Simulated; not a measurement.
Ta (Fmmm, No. 69): coordinates from a relaxation with DFT PBEsol, scalar-relativistic, plane waves, PAW; the starting structure was generated, so it need not be a known form of this composition.

```
Ta
1.0
     3.11052    0.00000    0.00000
     0.00000    4.73083    0.00000
     0.00000    0.00000   10.03196
Ta
8
Cartesian
  0.0000 0.0000 1.3553
  1.5553 0.0000 3.6607
  0.0000 2.3654 6.3713
  1.5553 2.3654 8.6767
  1.5553 0.0000 6.3713
  0.0000 0.0000 8.6767
  1.5553 2.3654 1.3553
  0.0000 2.3654 3.6607
```

Q: What will a dark-field STEM-like image along [110] show? The image is simulated as a sum over atoms of Z^1.7, blurred by a 1.30 Å probe (no channelling). Shot noise and the speckle of an amorphous layer were added.

A: The columns repeat on a centred rectangular net of 2.60 × 10.03 Å (plane group c2mm). All columns are alike (Ta). The shortest distance between visible columns is 2.60 Å in projection. Along the beam the structure repeats every 2.83 Å (by the cell; the image doesn't show it).

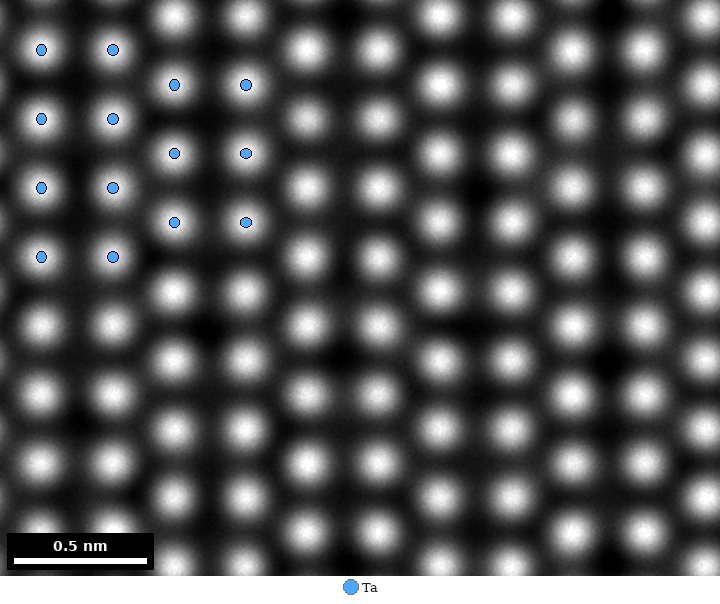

The simulated image, with the columns of the model marked in one corner.

Cost: the PBEsol cell relaxation behind this (2 atoms in its input) took 5.5 min (wall time) on one thread (processor not recorded). The program was a development build.
